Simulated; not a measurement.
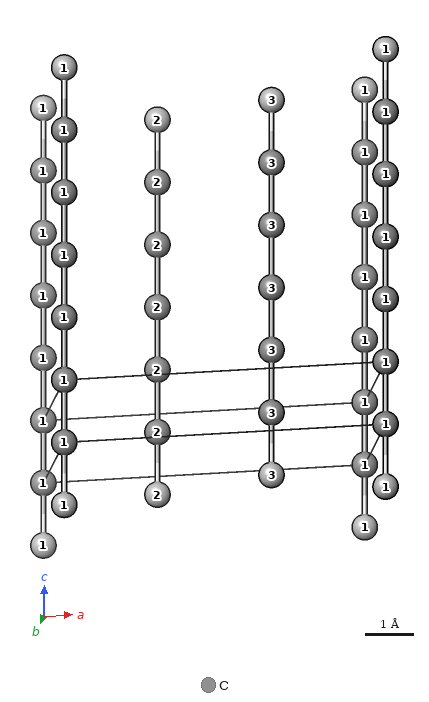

Fig. 1: The structure as given in the input (ball-and-stick view of the cell of the calculation, repeated 1 × 1 × 5, seen at an oblique angle; neighbours outside the cell are drawn fainter; atoms are numbered from 1 in the order of the input). Near neighbours in the crystal (not all of them lie inside the picture): C has 2 C at 1.32 Å.

# Single-point calculation of C

System: C (P6/mmm, 3 atoms in the cell).
Method: DFT, RPBE, plane waves (420 eV) with PAW, scalar-relativistic, no spin polarisation.

It belongs to a series of runs on one base structure; here: volume × 1.08. Figures and captions count atoms from 1; the log counts them from 0 in places.

Log
```
Engine: dft, x86_64-unknown-linux-gnu
Pseudopotentials: kind: paw
Pseudopotential: C, paw, valence charge 4, recommended cutoff 420 eV (normal), [file]
Functional definition: RPBE
  parameter kappa = 0.804
  parameter beta = 0.06672455060314922
  exchange = rpbe_x(kappa = kappa, mu = beta*pi^2/3)
  correlation = pbe_c(beta = beta)
Crystal: 3 atoms, lattice volume = 65.463 Å³
Basis set: ecut = 420 eV, 1301 PW (Γ)
Bands: 10, of which v1, the nominal top of the filled ones, is band 6 counted from 1 (5 counted from 0)
Symmetry: 24 space group operations
Space group: P6/mmm (ITA 191), of the structure as read, at distance tolerance 4.0e-5 Å
k-points: 98 of 972
Non-local potential: C, projectors of the file, l = 0: 2, l = 1: 2, l = 2: 1
PAW form: soft (Blöchl's): semilocal exchange-correlation on the pseudo side does not see the compensation charge
PAW frozen core: C, regenerated for the run's functional, and the local potential with it (the file was generated under x = pbe(κ = 0.804, μ = 0.2195149727645171), c = pbe(β = 0.06672455060314922))
PAW one-centre angular grid: C, 110 points (default); XC on 64 Gauss nodes
Initial density: superposition of atomic densities (neutral atoms: chi_scale 0, normalization atom), corrected by the library's trained network
Initial wavefunctions: pseudopotential atomic-orbital guess
Functional: x = rpbe, c = pbe(β = 0.06672455060314922)
SCF iter   1: F=—  HF=-753.951807 eV  |F-HF|=—  |Δ(HF+E_count)|=         —  Δρ=3.60e-3  dr2=3.38e-3  ethr=1.77e-3  ⟨swp⟩=4.8  Hψ=6142  notcnv=0
preconditioner: auto → LDOS  [metal: Δε(μ)=0.018 eV  Ē_g=13.972 eV  σ=0.100 eV  W_gap=0.04  n_scr=18 (ndim 8)  ℏωp=15.9 eV  f_vac=0.334  D(μ)=1.28/eV (n_scr^D=12)  β→1.0]
SCF iter   2: F=—  HF=-753.953936 eV  |F-HF|=—  |Δ(HF+E_count)|=   2.13e-3  Δρ=4.39e-4  dr2=1.72e-4  ethr=2.82e-5  ⟨swp⟩=1.9  Hψ=2351  notcnv=0  defer=14
SCF iter   3: F=—  HF=-753.953953 eV  |F-HF|=—  |Δ(HF+E_count)|=   1.74e-5  Δρ=1.02e-4  dr2=3.70e-6  ethr=1.43e-6  ⟨swp⟩=2.4  Hψ=1537  notcnv=0  defer=14
SCF iter   4: F=—  HF=-753.953960 eV  |F-HF|=—  |Δ(HF+E_count)|=   7.32e-6  Δρ=1.60e-5  dr2=2.67e-7  ethr=3.08e-8  ⟨swp⟩=2.3  Hψ=1600  notcnv=0  defer=14
iter 5 did not close the SCF: its close was put off for the readings that it lacked (scf_convergence_deferred on its scf_iter line)
SCF iter   5: F=-753.953960 eV  HF=-753.953960 eV  |F-HF|=3.78e-9  |Δ(HF+E_count)|=   4.01e-8  Δρ=2.29e-6  dr2=2.16e-9  ethr=2.22e-9  ⟨swp⟩=2.2  Hψ=1423  notcnv=0  defer=14
SCF iter   6: F=-753.953960 eV  HF=-753.953960 eV  |F-HF|=4.32e-12  |Δ(HF+E_count)|=   4.94e-9  Δρ=2.87e-7  dr2=5.06e-11  ethr=1.80e-11  ⟨swp⟩=6.6  Hψ=5972  notcnv=0
SCF 1 converged in 6 iterations: F = -753.953960 eV  dr2 = 5.06e-11
  greatest PAW one-centre occupation: 0.674 electrons in one spin orbital (limit 2), on the C atom at site 0 (counted from 0), in its partial waves of l = 0
```

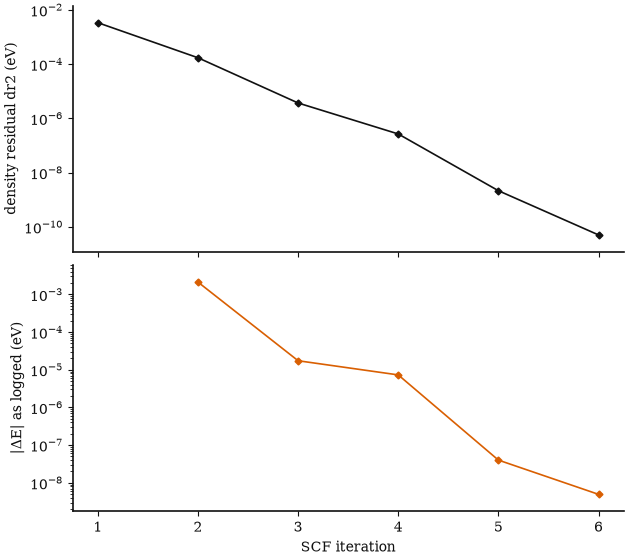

Fig. 2: Convergence of the self-consistent field: density residual dr2 and size of the energy change against the SCF iteration. The residual falls at every step.

```
SCF converged after 6 iterations
Free energy (F): -753.953960 eV
Harris-Foulkes:  -753.953960 eV  (|F-HF|=4.32e-12)
Internal energy: -753.914308 eV  (E = F + TS)
E sigma→0 (E₀):  -753.934134 eV
Entropy (-TS):   -0.039653 eV (-13.218 meV/atom)
Fermi energy:    -0.306363 eV
--- Per-component energies (eV) ---
  E_band       = -102.600686
  E_kinetic    = 259.413253
  E_local      = -724.917644  (includes V_loc(G=0)·N_el)
  E_nonlocal   = 79.753334
  E_hartree    = 236.310439
  E_xc         = -139.059420
  E_vxc        = -170.914902  (∫ρ·V_xc dr)
  E_paw        = -300.969593  (= ΣΔE_a)
  E_vpaw       = -18.555464  (= ΣTr[D̂ρ^β])
  E_aug_tail   = 0.000023  (compensation charges beyond the density's cutoff)
  E_ewald      = -164.400257
  E_core_change = -0.044443  (= ΣΔE_core)
  E_smearing   = -0.039653  (= −TS)
  E_closure    = 0.000000  (closes the sum)
  Σ components = -753.953960   (vs F -753.953960, Δ=0.00e0)
--- Stress (GPa, compression-positive) ---
        0.166293       0.000000      -0.000000
       -0.000000       0.166293      -0.000000
       -0.000000      -0.000000     -23.121360
  P = ⅓ Tr σ = -7.5963 GPa (-75.963 kbar)
--- Band table (eV; the first three rows and the last of 98) ---
  k-point 0: bands = ["-16.5843", "-16.5237", "-16.5237", "-5.5988", "-5.5988", "-5.5986", "-5.5986", "-5.2790", "-5.2790", "3.6256"]
  k-point 1: bands = ["-16.5149", "-16.4551", "-16.4550", "-5.4876", "-5.4876", "-5.4874", "-5.4874", "-5.1684", "-5.1684", "3.7275"]
  k-point 2: bands = ["-16.3084", "-16.2505", "-16.2505", "-5.1543", "-5.1543", "-5.1543", "-5.1543", "-4.8372", "-4.8372", "4.0319"]
  k-point 97: bands = ["-9.3066", "-9.3065", "-9.3065", "6.6559", "6.6559", "6.6560", "9.5133", "9.5331", "9.5331", "9.5706"]
```

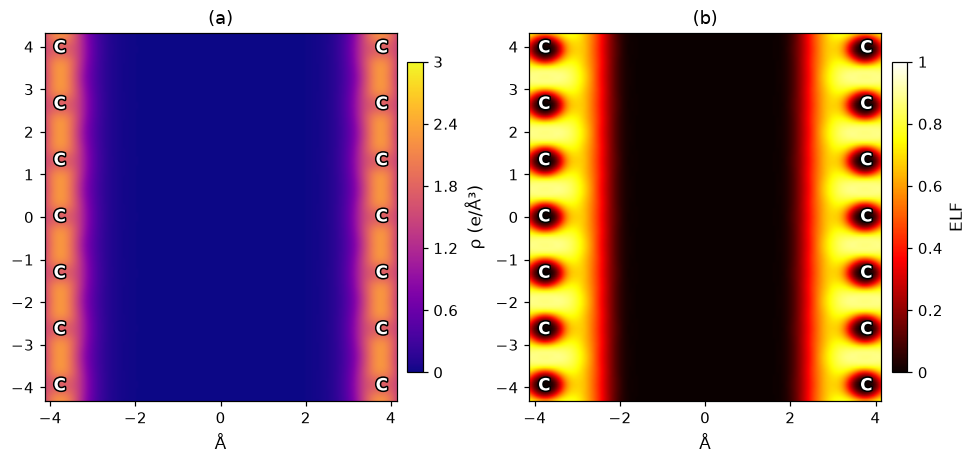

Fig. 3: (a) valence electron density; (b) electron localisation function on the (010) plane of the conventional cell. The plane passes through C nuclei. C–C (1.32 Å): ρ at the midpoint is about 2.3 e/Å³, a local maximum along the line; the ELF peaks at about 0.85 between the atoms (inside overlapping PAW spheres, so only a guide); a multiple bond by its length, whose ELF region spreads away from the axis. Away from the nuclei the density in this plane falls to 0.002 e/Å³ at its lowest. The plotted fields are those of the smooth pseudo-waves, so they aren't physical inside the PAW spheres.

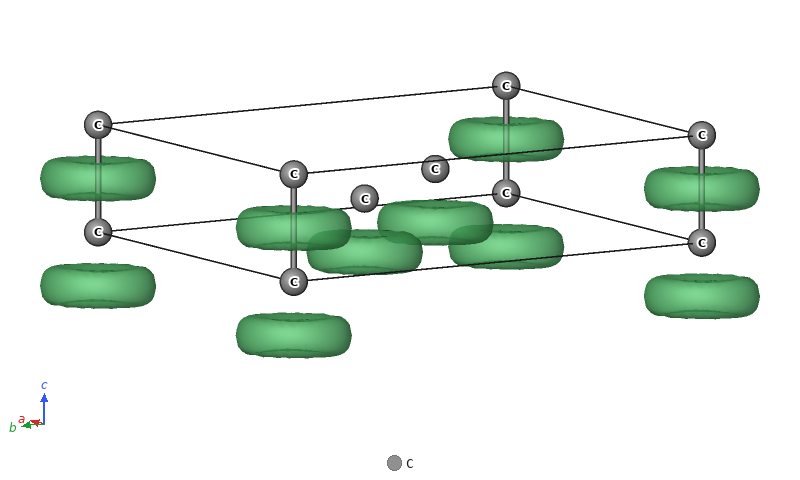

Fig. 4: Isosurface of the electron localisation function at 0.8 (green), seen at an oblique angle. Core shells and regions of very low density are left out. Sticks mark near contacts. The outline is the cell set on symmetry axes. The ELF exceeds this value in three regions between bonded C–C atoms (shared pairs), counted in one cell of 3 atoms. Profiles from the grid: C–C (1.32 Å): the ELF peaks at about 0.85 between the atoms (inside overlapping PAW spheres, so only a guide) (a double or triple bond).

This output came from the following input.

Input
```yaml
crystal:
  lattice:
    - [7.5613178978, 1.0e-10, 0.0]
    - [-3.780658949, 6.5482933856, 0.0]
    - [0.0, 0.0, 1.3221280738]
  atoms:
    - { symbol: C, position: [0.0, 1.0, 0.0] }
    - { symbol: C, position: [0.3333333333, 0.6666666667, 0.5] }
    - { symbol: C, position: [0.6666666667, 0.3333333333, 0.5] }
hamiltonian:
  xc: rpbe
  pseudopotentials:
    kind: paw
    paw:
      C: "pseudopotentials/C.paw"
basis:
  ecutwfc: 420
  fft_grid_basis: typed
kpoints:
  mp_grid: { grid: [6, 6, 27], shift: [0, 0, 0] }
magnetization:
  spin_polarized: false
scf:
  occupations: { method: fermi_dirac, width: 0.1 }
  lower_state_search: "off"
output:
  stress: true
  write_density: true
  write_potential: true
  elf: true
  volumetric_format: npy
```

Command:
```bash
dft run input.yaml --threads 2 --pin off --max-ram 5120MiB --backend cpu --events-out ev --progress --plain --runs-dir out
```

Key numbers

```json
{"quantity": "outcome", "value": "converged"}
{"quantity": "space group (tolerance 0.01 Å)", "value": "P6/mmm (191)"}
{"quantity": "electrons treated", "value": "12"}
{"quantity": "free energy", "value": "−753.9540 eV"}
{"quantity": "Fermi energy", "value": "−0.306 eV"}
{"quantity": "pressure", "value": "−7.60 GPa"}
{"quantity": "hardware", "value": "2 threads of AMD EPYC (Zen 5), 176 GiB of memory available, shared host"}
{"quantity": "wall time", "value": "1.3 s (CPU time 2.3 s)"}
{"quantity": "peak memory", "value": "0.4 GiB"}
```
